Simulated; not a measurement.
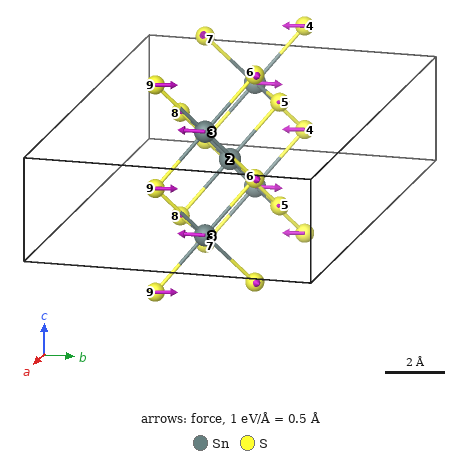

Starting geometry of a wire of composition SnS2 with the computed forces as purple arrows. The picture is a ball-and-stick view of the cell of the calculation, with the vacuum cut short, seen slightly off an axis.

Case: zigzag ribbon, 3 formula units a period, edge spins opposed.

These are results of DFT PBE, scalar-relativistic, plane waves, PAW, not measurements. Set-up: plane-wave cutoff 420 eV; k-point mesh 1 × 1 × 15; occupations gaussian; smearing width 0.05 eV; collinear spin; cell relaxed at fixed a, b, alpha, beta, gamma; force threshold 0.02 eV/Å; at most 45 steps.

**Is this structure relaxed? If not, where do the atoms go?**

It isn't relaxed: the largest force vector, on Sn atoms, is 1.97 eV/Å. The final displacements follow the starting forces only in part (cosine between the two patterns 0.58). The energy falls by 0.876 eV per cell of the calculation in 5 accepted moves (6 points after the start). Largest force component: 2 eV/Å at the start, 0.0045 eV/Å at the end. At 1 point the geometry stayed and the basis and grid were re-selected for the new cell (energy shift of 1.0 meV per cell of the calculation at most each time). The largest moves relative to the layer's centre, 0.39 Å, are those of Sn atoms. By element the largest moves are Sn 0.39 Å, S 0.32 Å. Along the periodic axis the drawn cell goes c 3.702 → 3.622 Å (−2.1 %). Among the contacts that change: S–Sn 2.599 → 2.461 Å, S–Sn 2.599 → 2.535 Å, S–Sn 2.599 → 2.634 Å, S–Sn 2.599 → 2.588 Å. Bond angles that change, for instance: S–Sn–S 180.0° → 160.1°, S–Sn–S 90.8° → 108.1°, S–Sn–S 90.8° → 86.9°. The program noted that the starting moments weren't kept. Cost: 4.2 min on 4 threads of Intel(R) Xeon(R) Platinum 8259CL CPU @ 2.50GHz (Skylake/Cascade Lake) (shared host), peak memory 1.6 GiB.
